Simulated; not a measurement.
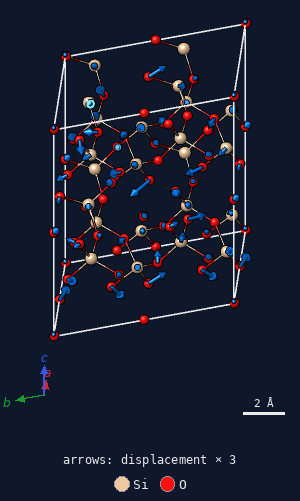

A relaxation of a defect cell of composition Si23O47. The starting structure is drawn; blue arrows show the displacements, magnified 3 times.

A ball-and-stick model of the cell of the calculation (origin shifted), seen from a free direction.

Method: DFT, PBEsol, PAW, plane waves. Set-up: plane-wave cutoff 420 eV; k-point mesh 1 × 1 × 1; mesh shifted by (0.25, 0.25, 0.25); collinear spin; atoms relaxed in a fixed cell; force threshold 0.03 eV/Å; at most 80 steps.

Describe the change and its energy.

Over 10 geometry steps the energy falls by 2.891 eV per cell of the calculation. Largest force component: 3.9 eV/Å at the start, 0.025 eV/Å at the end. The largest moves, 0.48 Å, are those of O atoms. By element the largest moves are O 0.48 Å, Si 0.37 Å. The cell stays as it was. Among the contacts that change: Si–Si 3.061 → 2.439 Å, O–Si 1.715 → 1.622 Å, O–Si 1.699 → 1.616 Å, O–Si 1.550 → 1.633 Å. New near contacts form, among them: Si–Si (3.06 → 2.44 Å). Among the angles between lasting bonds that change: Si–O–Si 141.8° → 164.4°, Si–O–Si 135.6° → 153.4°, Si–O–Si 143.8° → 161.0°. The program noted that the starting moments weren't kept.

Time and hardware: the PBEsol relaxation behind this (70 atoms in its input) needed 10 s on one NVIDIA GB200 GPU, with 8 threads of Arm Neoverse V2. Launch command: `dft run in.yaml --threads 8 --pin off --max-ram 118750MiB --runs-dir r --events-out ev --progress --plain --backend cuda --devices 0, --max-vram 170GiB`. The host was shared, so the time is rough. The program was a development build.
